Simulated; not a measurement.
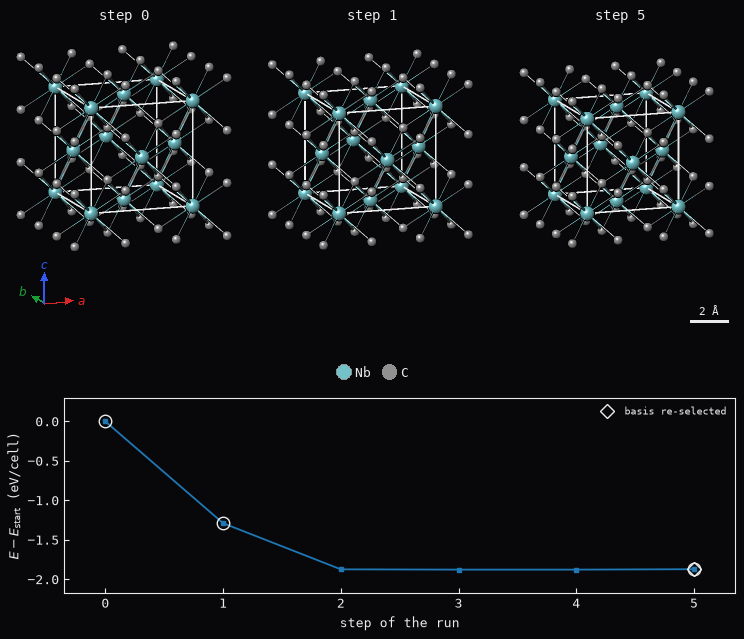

Frames of a relaxation of solid NbC$_{2}$ (a generated structure, set up in Fm-3m) (coarse preliminary run), marked on the history of the run. The picture is a ball-and-stick view of the conventional cell (4 times the calculation's cell), seen slightly off an axis. Lengths and directions refer to the drawn axes.

These are results of an electronic-structure code, DFT PBE, scalar-relativistic, plane waves, PAW, not measurements. (plane-wave cutoff 420 eV; k-point mesh 6 × 6 × 6; occupations gaussian; smearing width 0.1 eV; no spin polarisation; cell and atoms relaxed; force threshold 0.04 eV/Å; at most 70 steps)

What happens along the run?

The energy falls by 1.871 eV per cell of the calculation in 4 accepted moves (5 points after the start). All forces vanish by symmetry, so only the cell relaxes. Pressure: −35.38 GPa at the start and −0.28 GPa at the end. At 1 point the geometry stayed and the basis and grid were re-selected for the new cell (energy shift of 5.4 meV per cell of the calculation at most each time). No atom moves by more than 0.005 Å relative to the cell. Cell: a = b = c 5.725 → 5.148 Å (−10.1 %). Volume −27.3 %. Near-neighbour distances that change, for instance: C–Nb 2.479 → 2.229 Å. The space group stays Fm-3m (No. 225). Energy changes below include the shifts from bases selected anew. From step 0 to 1: volume −13.9 %, energy −1.289 eV per cell of the calculation. From step 1 to 5: volume −15.6 %, energy −0.582 eV per cell of the calculation.

Time and hardware: the PBE cell relaxation behind this (3 atoms in its input) took 2 s of wall time on one thread of AMD EPYC 9R45 (Zen 5), with a peak memory of 0.37 GiB. The command was `dft run input.yaml --threads 1 --pin off --max-ram 2560MiB --backend cpu --events-out ev --progress --plain --runs-dir out`. The host was shared, so the time is rough. The program was a development build.
